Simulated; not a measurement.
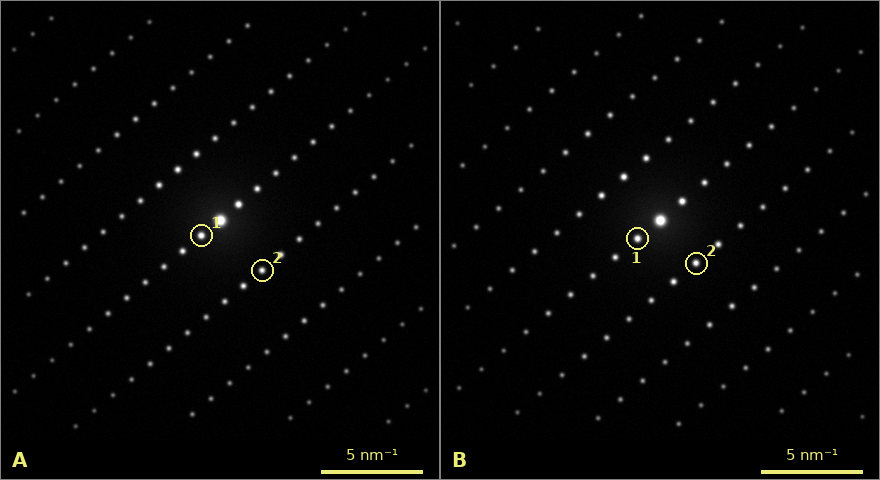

Kinematic electron diffraction patterns (300 kV, B = 0.5 Å², same scale) along [1-10] of the run's own cell, for the start and the end of one relaxation of PbO with the program, DFT PBE, scalar-relativistic, plane waves, PAW. k mesh 8×8×6. The start is a generated model structure, and the relaxation ends in the nearest stationary point of its symmetry, not necessarily the ground state. Spot 1 is 0 0 -1 and spot 2 is 1 1 0 in both.

Start structure:

```
Pb O
1.0
     3.58563   -4.07450    0.00000
     3.58563    4.07450    0.00000
     0.00000    0.00000    6.92169
Pb O
2 2
Direct
  0.80424 0.19576 0.50000
  0.19576 0.80424 0.50000
  0.00000 0.00000 0.29514
  0.00000 0.00000 0.70486
```

**Which pattern belongs to the start structure, and which to the relaxed one?**

B is the start: its cell gives d(1) = 6.922 Å, d(2) = 3.586 Å and an angle of 90.0°. A is the relaxed structure, with d(1) = 8.286 Å (+19.7 %), d(2) = 3.065 Å (-14.5 %) and 90.0°.

**Name reflections whose intensity changes strongly on relaxation.**

0 0 7 goes from 3.8 to 8.7 % of the strongest spot; 0 0 6 goes from 8.5 to 16 % of the strongest spot.

**Summarise the relaxation behind the change.**

The volume changed by +32.8 % to 67.14 Å³ an atom; with the mean shift removed, the atoms moved by up to 0.48 Å relative to the cell; the space group stayed Cmmm (No. 65); the free energy fell by 27 meV an atom. Relaxed cell: a = 6.111 Å, b = 6.111 Å, c = 8.286 Å, α = 90.00°, β = 90.00°, γ = 119.79°.

The PBE cell relaxation behind this (4 atoms in its input) took 14 min (wall time) on one thread of Intel Xeon at 2.7 GHz, with a peak memory of 0.79 GiB. Launch command: `dft run input.yaml --threads 1 --pin off --max-ram 2560MiB --backend cpu --events-out ev --progress --plain --runs-dir out`. The host was shared, so the time is rough. The program was a development build.
